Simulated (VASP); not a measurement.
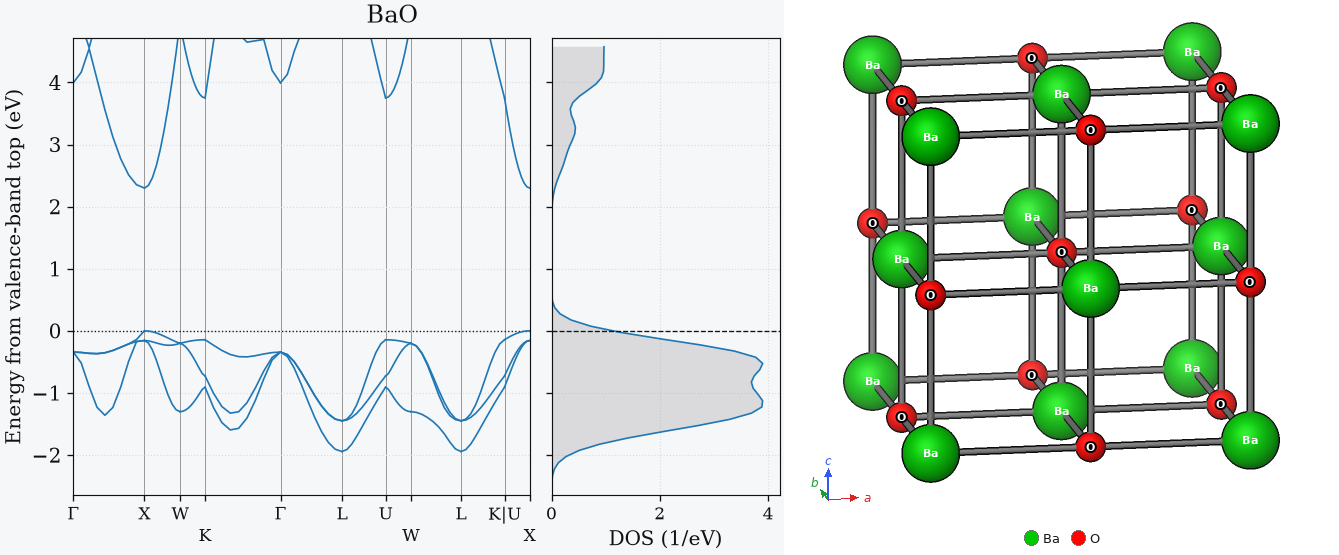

What does this figure show?

Band structure and density of states of rocksalt BaO, space group Fm-3m (No. 225), 2 atoms in the primitive cell (cubic a = 5.561 Å), beside the structure. VASP; r2SCAN+rVV10, VASP PAW PBE potentials, release 64 (Ba_sv, O), no spin polarisation, no spin-orbit coupling, 8×8×8 k mesh, 520 eV cutoff, Gaussian smearing of 0.02 eV. Energies are counted from the top of the valence band. The DOS curve is built from the levels of the k mesh with Gaussians 0.55 eV wide, which also blur the band edges; ripples of that width can come from the mesh.

The bands leave a gap. The gap along this path is 2.30 eV and direct: both edges lie at X. The top valence level at X is a single band, not degenerate (spin aside). The next level lies only 0.16 eV lower. The direct gaps are 3.89 eV at K, 4.33 eV at Γ and 3.89 eV at U.

The PAW data sets were made with another functional. Spin-orbit coupling is left out, which matters for Ba. LDA, GGA and most meta-GGA functionals understate gaps.

Timing: the VASP run behind this (2 atoms in its input) took 89 s of wall time on 4 MPI ranks of Intel Xeon Platinum 8488C (Sapphire Rapids). The command was `mpirun -np 4 vasp_std > vasp.out`. The host was shared with other jobs, which can slow a run.
